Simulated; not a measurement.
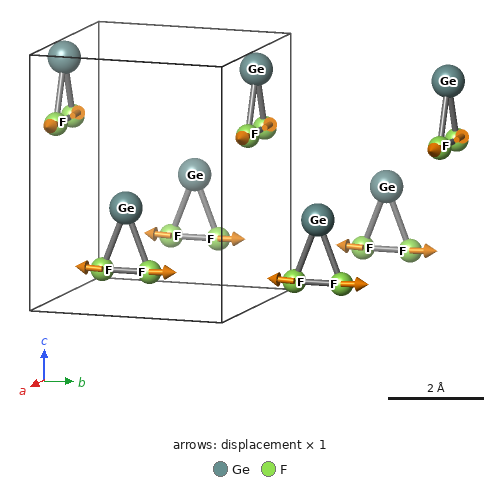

This is a relaxation of a crystal of GeF2 (a generated structure, set up in P4_2mc) (coarse preliminary run). The starting structure is drawn; orange arrows show the displacements (the part carried along by the change of the cell is left out), at their true length.

A ball-and-stick model of the cell of the calculation, repeated 1 × 2 × 1 with one cell outlined, seen slightly off an axis.

Theory: DFT PBE, scalar-relativistic, plane waves, PAW.

Input
```yaml
crystal:
  lattice:
    - [4.29872593, 0.0, 0.0]
    - [0.0, 4.29872593, 0.0]
    - [0.0, 0.0, 5.48031423]
  atoms:
    - { symbol: Ge, position: [0.0, 0.5, 0.42530854] }
    - { symbol: Ge, position: [0.5, 0.0, 0.92530854] }
    - { symbol: F, position: [0.62286498, 0.0, 0.68069367] }
    - { symbol: F, position: [0.37713502, 0.0, 0.68069367] }
    - { symbol: F, position: [0.0, 0.62286498, 0.18069367] }
    - { symbol: F, position: [0.0, 0.37713502, 0.18069367] }
basis:
  ecutwfc: 420
kpoints:
  mp_grid: { grid: [4, 4, 4] }
hamiltonian:
  xc: pbe
scf:
  occupations: { method: gaussian, width: 0.1 }
  lower_state_search: "off"
output:
  forces: true
  stress: true
  eigenvalues: true
relax:
  adjacent_minimum: "off"
  f_tol: 0.04
  max_steps: 70
  cell: { stress_tol: 0.4 }
```

Run as
```bash
dft run input.yaml --threads 1 --pin off --max-ram 2560MiB --backend cpu --events-out ev --progress --plain --runs-dir out
```

### Atoms of which element are displaced furthest, and by how much?

Fluorine: up to 0.61 Å, against 0.05 Å for germanium.

### What did the optimiser do to the structure, and how much energy did it gain?

The largest moves relative to the cell, 0.61 Å, are those of F3, F4, F5 and F6. F6 goes along −b. Largest moves by element: F 0.61 Å, Ge 0.05 Å. The drawn cell changes as follows: a = b 4.299 → 5.477 Å (+27.4 %), c 5.480 → 5.412 Å (−1.2 %); the volume changes by +60.3 %. Some distances before and after: F3–F4 1.056 → 2.570 Å, Ge1–F5 1.441 → 1.789 Å. Near contacts open, among them: F3–F4 (1.06 → 2.57 Å), F5–F6 (1.06 → 2.57 Å). The space group stays P4_2mc (No. 105). Over 14 accepted moves (18 points after the start) the energy falls by 9130 meV per atom. The largest force component goes from 52 to 0.013 eV/Å. The pressure goes from 131.72 to 0.19 GPa. The SCF was repeated 4 times at an unchanged geometry on a basis and grid sized afresh for the cell, which shifted the energy by 54.5 meV per atom at most.

Limits of the set-up: without a dispersion correction the spacing of layers or molecules that only dispersion holds together is unreliable.

A run of the PBE cell relaxation behind this (6 atoms in its input) took 2.2 min of wall time on one thread of Intel Xeon Platinum 8259CL (Skylake/Cascade Lake), with a peak memory of 0.46 GiB. The host was shared with other jobs. The program was a development build.
